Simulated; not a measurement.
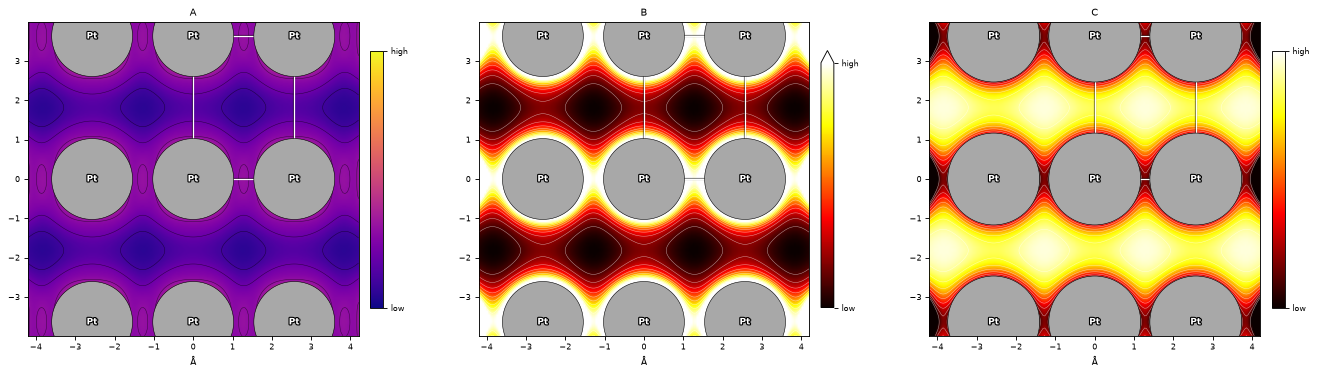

Pt: 3 fields on the (110) plane of the conventional cell, with unlabelled colour scales. Grey discs cover the atomic cores.

Space group Pm-3m; set up as Pt, simple cubic; a generated structure, not necessarily the stable one; a base cell at its own volume.

These are results of DFT, LDA (PW92), plane waves (420 eV) with PAW, scalar-relativistic, not measurements.

```
Pt
1.0
     2.57024    0.00000    0.00000
     0.00000    2.57024    0.00000
     0.00000    0.00000    2.57024
Pt
1
Cartesian
  0.0000 0.0000 0.0000
```

**Which field does each panel show? The fields are: electron localisation function, electrostatic potential energy of an electron and valence pseudo-density.**

Panel A: electron localisation function. Panel B: valence pseudo-density. Panel C: electrostatic potential energy of an electron (low next to the atoms, rising into the space between them). From the grid: Pt–Pt (2.57 Å): ρ is about 0.54 e/Å³ halfway; the ELF is about 0.30 at the midpoint: no shared electron pair shows on this line.

Timing: the run behind this took 0.98 s of wall time on 2 threads of Arm Neoverse V2. The host was shared, so the time is rough. The program was a development build.
